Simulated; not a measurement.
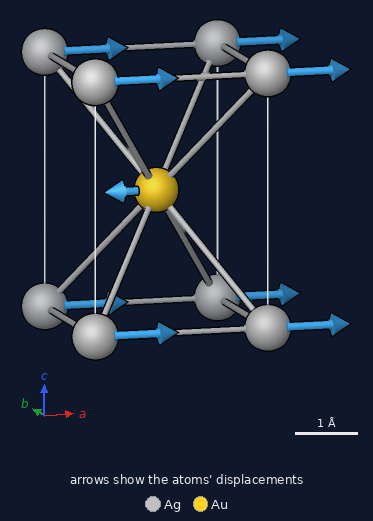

The lowest optical mode of solid AgAu (a generated structure), space group P4/mmm (No. 123), at the zone centre. The blue arrows give the relative displacements of the atoms. The picture is a ball-and-stick view of the cell of the calculation, seen slightly off an axis.

These are results of DFT PBE, scalar-relativistic, plane waves, PAW, not measurements. Settings: plane-wave cutoff 420 eV; k-point mesh 18 × 18 × 14; occupations fermi dirac; smearing width 0.15 eV; no spin polarisation.

The frequencies depend somewhat on the k-mesh and the smearing.

Q: Is the structure stable against all modes at this point?

A: Yes: this softest mode has a real frequency, and so have all others here. That speaks for this wave vector alone: the rest of the zone isn't judged here. This is the E_u mode (doubly degenerate; one member of the set is drawn) at 91 cm⁻¹, the lowest optical level, infrared-active by symmetry. The Ag sublattice moves against the Au sublattice, along a; the kinetic energy is shared as Ag 65 %, Au 35 %. In this calculation the crystal has no gap, so free carriers would screen its infrared response.

Cost: the PBE phonon run behind this took 3.3 min on one thread of Intel Xeon 6975P-C (Granite Rapids), with a peak memory of 1.4 GiB. The command was `dft run input.yaml --threads 1 --pin off --max-ram 2048MiB --backend cpu --events-out ev --progress --plain --runs-dir out`. The host was shared with other jobs. The program was a development build.
